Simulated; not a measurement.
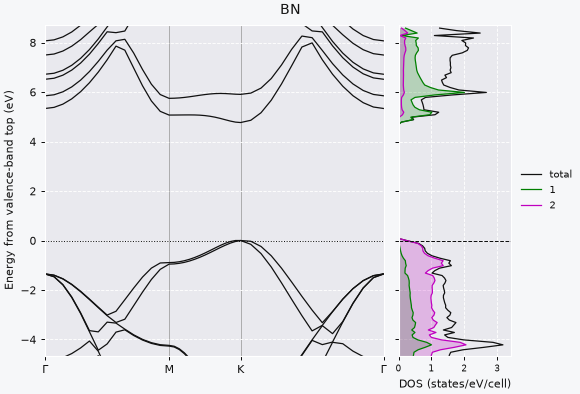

Band structure and density of states. Energies are counted from the top of the valence band. The partial curves are projected on Löwdin-orthogonalised atomic shells; they sum to less than the total at higher energies, where shells without a projector contribute.

Structure: BN (sheet), 4 atoms in the cell.

Level of theory: DFT r2SCAN, scalar-relativistic, plane waves, PAW, no spin polarisation, 12×12×1 k mesh, 500 eV cutoff, Gaussian smearing of 0.02 eV.

The numbered curves are projections. Which is which? The candidates: B 2p, N 2p.

Answer. 1 is B 2p; 2 is N 2p.

Read off the fundamental gap and say whether it is direct.

Answer. The bands leave a gap. The gap along this path is 4.77 eV and direct: both edges lie at K.

The structure is an invented one, so it need not be a known or stable phase.

Timing: the r2SCAN single point behind this (4 atoms in its input) took 1.7 min on one thread of Intel Xeon at 2.7 GHz, with a peak memory of 0.81 GiB. The host was shared with other jobs. The program was a development build.
